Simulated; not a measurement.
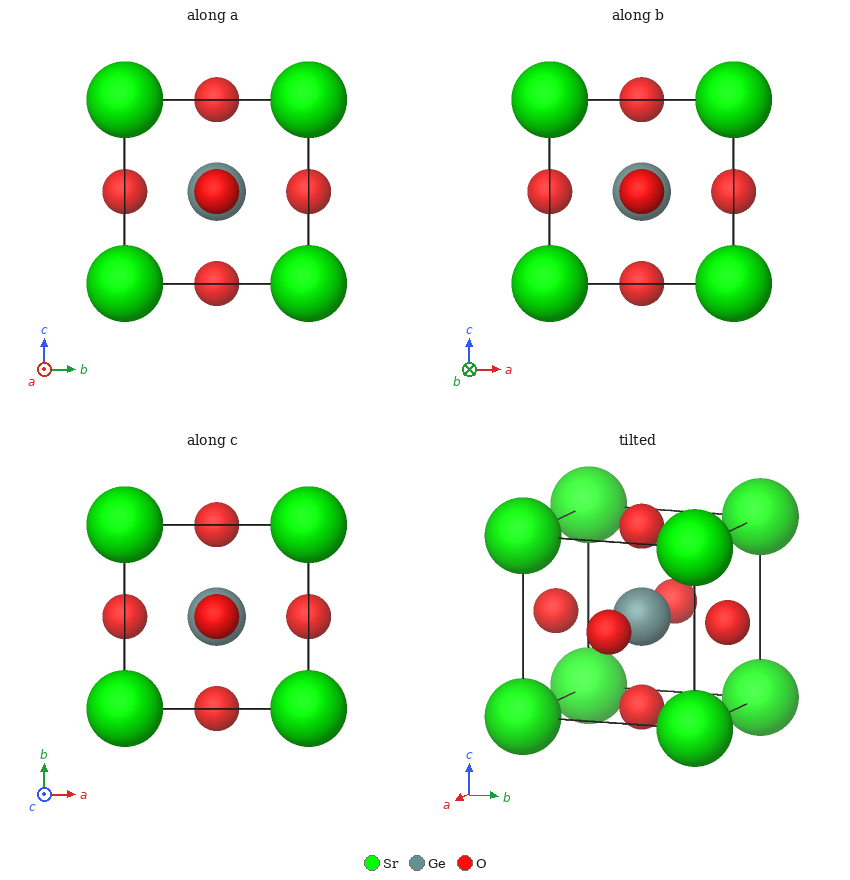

Spheres-only representation of a periodic structure, projected along the a axis, along the b axis, along the c axis and slightly off an axis. The conventional unit cell is drawn as a box.

Lattice parameters: a = 3.8028 Å, b = 3.8028 Å, c = 3.8028 Å, α = 90.000°, β = 90.000°, γ = 90.000°.

> Set out the cell and atoms as a CIF in P1 with every atom of the cell.

```cif
data_structure
_symmetry_space_group_name_H-M 'P 1'
_symmetry_Int_Tables_number 1
_cell_length_a 3.8028
_cell_length_b 3.8028
_cell_length_c 3.8028
_cell_angle_alpha 90.000
_cell_angle_beta 90.000
_cell_angle_gamma 90.000
_cell_volume 54.99
loop_
_atom_site_label
_atom_site_type_symbol
_atom_site_fract_x
_atom_site_fract_y
_atom_site_fract_z
_atom_site_occupancy
Sr1 Sr 0.0000 0.0000 0.0000 1
Ge1 Ge 0.5000 0.5000 0.5000 1
O1 O 0.5000 0.5000 0.0000 1
O2 O 0.5000 0.0000 0.5000 1
O3 O 0.0000 0.5000 0.5000 1
```

The model was built from a structure type filled with these elements by a generator (whether the compound takes this form wasn't checked). Earlier steps of the study may have refined or changed the cell and positions. A calculation with the program used it as input.

Timing: the run behind this (5 atoms in its input) took 38 s of wall time on one NVIDIA H100 GPU, with 2 threads of AMD EPYC 7R13 (Zen 3). The host was shared with other jobs. The program was a development build.
